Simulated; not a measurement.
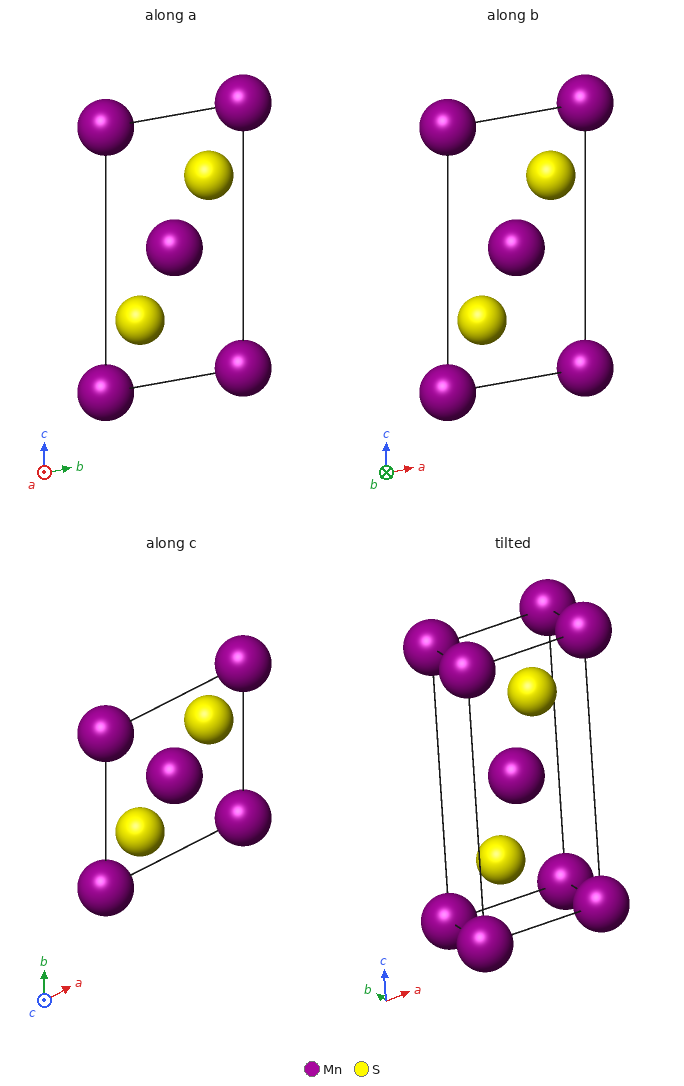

An orthographic spheres-only view of the structure, along the a axis, along the b axis, along the c axis and slightly off an axis. Lines trace the edges of the unit cell.

Lattice parameters: a = 3.696 Å, b = 3.696 Å, c = 6.357 Å, α = 73.10°, β = 73.10°, γ = 60.00°. Put a along x and b in the xy plane.

### Transcribe the picture into a POSCAR file.

```
Mn S
1.0
     3.696    0.000    0.000
     1.848    3.201    0.000
     1.848    1.067    5.988
Mn S
2 2
Direct
  0.0000 0.0000 0.0000
  0.5000 0.5000 0.5000
  0.7500 0.7500 0.7500
  0.2500 0.2500 0.2500
```

Origin of the cell: a generated cell, made by putting these elements into a known structure type (the compound may or may not exist in this form). It is drawn as it came out of a relaxation with DFT, PAW plane waves, PBE+U.

Time and hardware: the run behind this (4 atoms in its input) needed 32 s of wall time on 2 threads of Arm Neoverse V1, with a peak memory of 0.56 GiB. The host was shared with other jobs. The program was a development build.
